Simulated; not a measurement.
The calculation's input:

```
crystal:
  lattice:
    - [4.8275742947, 0.0, 0.0]
    - [0.0, 4.8275742947, 0.0]
    - [0.0, 0.0, 3.2381011166]
  atoms:
    - { symbol: Sn, position: [0.0, 0.0, 0.0] }
    - { symbol: Sn, position: [0.5, 0.5, 0.5] }
    - { symbol: O, position: [0.3065775573, 0.3065775573, 0.0] }
    - { symbol: O, position: [0.8065775573, 0.1934224427, 0.5] }
    - { symbol: O, position: [0.1934224427, 0.8065775573, 0.5] }
    - { symbol: O, position: [0.6934224427, 0.6934224427, 0.0] }
basis:
  ecutwfc: 420
  ecutrho_ratio: 4
kpoints:
  mp_grid: { grid: [6, 6, 10] }
  band_path:
    path:
      - [[0.0, 0.0, 0.0], [0.0, 0.5, 0.0], [0.5, 0.5, 0.0], [0.0, 0.0, 0.0], [0.0, 0.0, 0.5], [0.0, 0.5, 0.5], [0.5, 0.5, 0.5], [0.0, 0.0, 0.5]]
      - [[0.0, 0.5, 0.0], [0.0, 0.5, 0.5]]
      - [[0.5, 0.5, 0.0], [0.5, 0.5, 0.5]]
    npoints: 14
hamiltonian:
  xc: pbe
scf:
  occupations: { method: gaussian, width: 0.05 }
  n_extra_bands: 19
output:
  forces: true
  stress: true
  eigenvalues: true
  populations: true
  dos: { projected: true, de: 0.02, nscf_kmesh: { grid: [9, 9, 15] } }
  bader: true
  write_density: true
  write_potential: true
  elf: true
  volumetric_format: npy
```

Command:

```sh
dft run input.yaml --threads 4 --pin off --max-ram 7168MiB --backend cpu --events-out ev --progress --plain --runs-dir out
```

Below, planes, directions and counts refer to the conventional cell (a = 4.83 Å, b = 4.83 Å, c = 3.24 Å, α = 90.00°, β = 90.00°, γ = 90.00°).

Space group P4₂/mnm; started from the rutile prototype.

Method: DFT PBE, scalar-relativistic, plane waves, PAW.

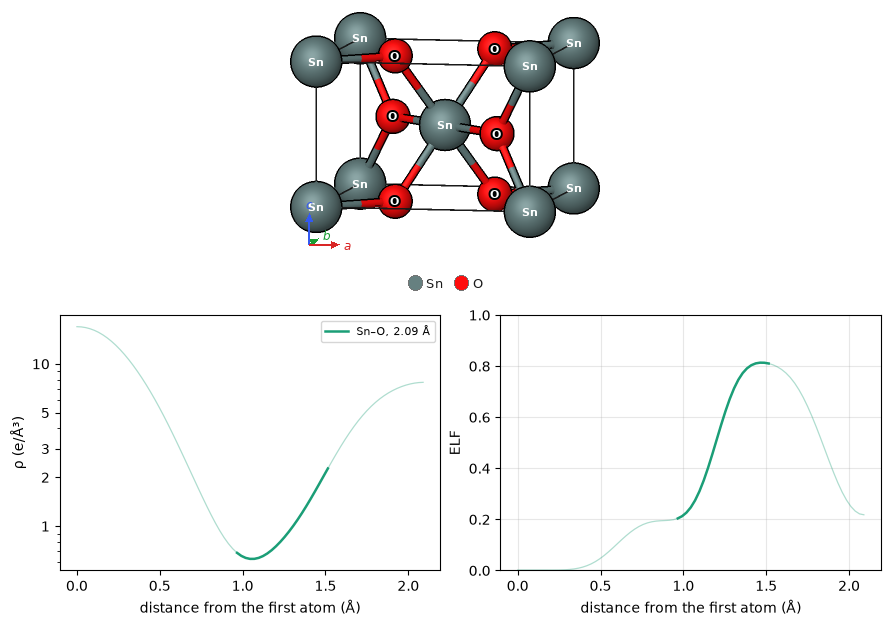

SnO2. Valence electron density and ELF along straight lines between neighbouring atoms. Thin, pale parts lie inside the atomic spheres. The structure is drawn too.

The density is the valence pseudo-density of a PAW calculation; it isn't the true density close to the nuclei.

Q: What can be read from the curves?

A: Sn–O (2.09 Å): ρ is about 0.63 e/Å³ halfway; the ELF peaks at about 0.80 in the valence shell of O, 0.6 Å from its nucleus, and is about 0.25 at the midpoint: no localised pair shows between them.

Run time: the PBE single point behind this (6 atoms in its input) took 20 s of wall time on 4 threads of Arm Neoverse V2, with a peak memory of 0.54 GiB. The host was shared, and the program was a development build.
